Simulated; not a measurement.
WS2

Input file:

```
crystal:
  lattice:
    - [6.3163865504, 0.0, 0.0]
    - [-3.1581932752, 5.4701512127, 0.0]
    - [0.0, 0.0, 7.2822872051]
  atoms:
    - { symbol: W, position: [0.0, 0.0, 0.8140148448], spin: 0.64 }
    - { symbol: W, position: [0.0, 0.0, 0.1859851552], spin: 0.64 }
    - { symbol: S, position: [0.7033504065, 0.0, 0.0] }
    - { symbol: S, position: [0.0, 0.7033504065, 0.0] }
    - { symbol: S, position: [0.2966495935, 0.2966495935, 0.0] }
    - { symbol: S, position: [0.0, 0.0, 0.5] }
basis:
  ecutwfc: 420
kpoints:
  mp_grid: { grid: [6, 6, 6] }
hamiltonian:
  xc: pbe
scf:
  occupations: { method: gaussian, width: 0.1 }
output:
  forces: true
  stress: true
  eigenvalues: true
  populations: true
  write_density: true
  write_potential: true
  elf: true
  volumetric_format: npy
magnetization:
  spin_polarized: true
relax:
  adjacent_minimum: "off"
  f_tol: 0.01
  max_steps: 80
  cell: { stress_tol: 0.05 }
```

Command:

```sh
dft run input.yaml --threads 1 --pin off --max-ram 2560MiB --backend cpu --events-out ev --progress --plain --runs-dir out
```

Below, planes, directions and counts refer to the conventional cell (a = 6.53 Å, b = 6.53 Å, c = 7.28 Å, α = 90.00°, β = 90.00°, γ = 120.00°).

The fields are those of the relaxed geometry.

Space group P-62m; a structure generated by program, which may or may not match a known phase; spin-polarised.

Theory: DFT PBE, scalar-relativistic, plane waves, PAW.

In a PAW calculation such maps are meaningful between the atoms, not at the nuclei.

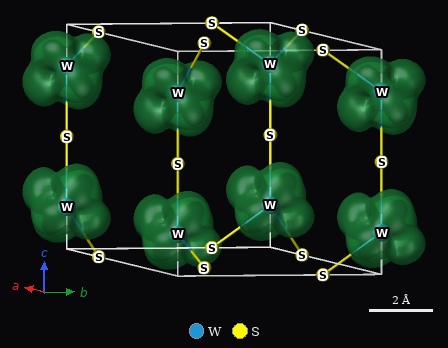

Figure 1. Isosurface of the magnetisation density (up minus down) at +0.03 e/Å³ (green), seen at an oblique angle. Sticks mark near contacts.

Q: Where is the spin, and how is it ordered?

A: The largest spin moments sit on W: +0.6 μB (×2) in one cell of 6 atoms: parallel moments (a ferromagnetic arrangement) in this solution. The cell of the calculation (6 atoms) carries 2.0 μB of net spin moment.

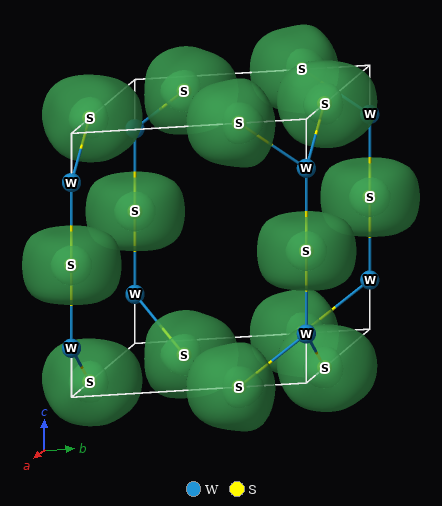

Figure 2. Isosurface of the ELF at 0.7 (green), seen slightly off an axis. Core shells and regions of very low density are left out. Sticks mark near contacts.

Q: Where are the electrons localised?

A: The ELF exceeds this value in four regions wrapped around S (the valence shell of each), counted in one cell of 6 atoms. Any copies at cell faces, edges or corners count once. Profiles from the grid: W–S (2.29 Å): the ELF peaks at about 0.80 in the valence shell of S, 0.7 Å from its nucleus, and is about 0.35 at the midpoint. W–W (2.71 Å): the ELF is about 0.45 at the midpoint.

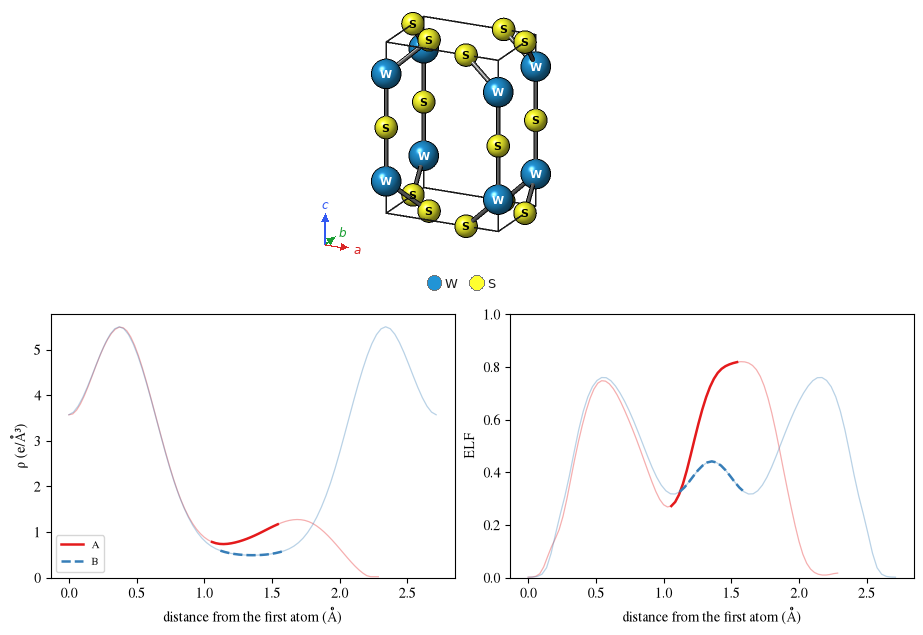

Figure 3. Valence electron density and ELF along straight lines between neighbouring atoms. Thin, pale parts lie inside the atomic spheres. The structure is drawn too.

Q: Which curve belongs to which contact (W–S and W–W)? The first atom named is at distance zero.

A: Curve A: W–S (2.29 Å): the density is about 0.74 e/Å³ at the midpoint; the ELF peaks at about 0.80 in the valence shell of S, 0.7 Å from its nucleus, and is about 0.35 at the midpoint. Curve B: W–W (2.71 Å): the density is about 0.49 e/Å³ at the midpoint; the ELF is about 0.45 at the midpoint.

Q: Does the calculation make it a metal, or give it a gap?

A: It has no gap at the Fermi level in this calculation; for some compounds with open d or f shells that is a failure of the functional, or of the magnetic order tried, and not a property.

Timing: the PBE cell relaxation behind this (6 atoms in its input) took 5.1 min on one thread of Intel Xeon Platinum 8259CL (Skylake/Cascade Lake), with a peak memory of 0.77 GiB. The host was shared, so the time is rough. The program was a development build.
